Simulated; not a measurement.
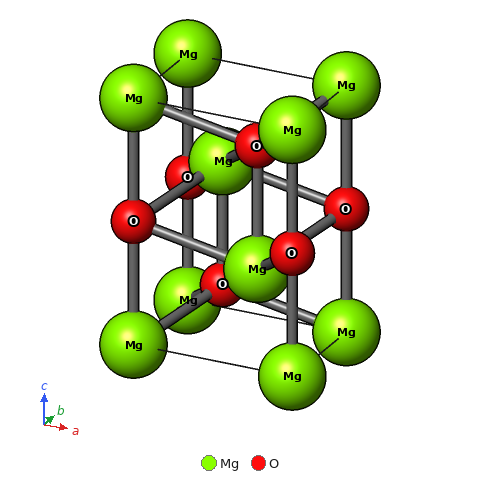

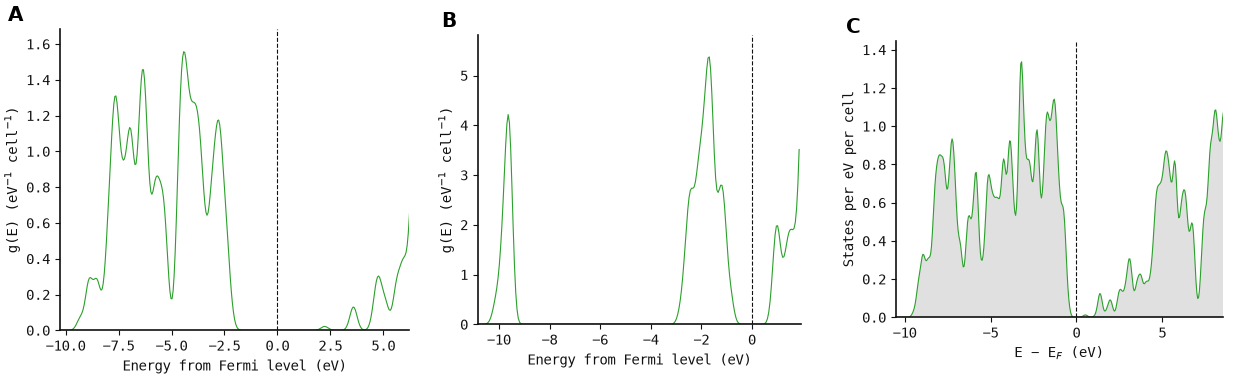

The first picture shows a structure, the second three computed total densities of states of different materials (energies from the Fermi level, put mid-gap where there is a gap; curves built from the levels of the k mesh are broadened by Gaussians of 0.3 to 0.4 eV). The structure was calculated with DFT, HSE06, plane waves, PAW, no spin polarisation.

Question: Which plot belongs to the structure shown?

Answer: A. The structure is MgO, space group R-3m (No. 166), 2 atoms in the cell, CsCl type, epitaxial (111) strain +1.8%, and the calculation gives a gap of 4.4 eV. The others: B is LaAs, space group R3m, 2 atoms in the cell, zincblende type, shear (111) strain −4.8% (r2SCAN, gap 1.7 eV); C is GaN, space group I4/mmm, 2 atoms in the cell, rocksalt type, biaxial (xy) strain −4.9% (PBE, gap 1.0 eV).

Wall time of the runs with 2 atoms in the input: PBE single point, 0.75 s; r2SCAN single point, 4 s; HSE06 single point, 6.3 s. They ran on 4 threads (processor not recorded). This isn't a like-for-like benchmark. The program was a development build.
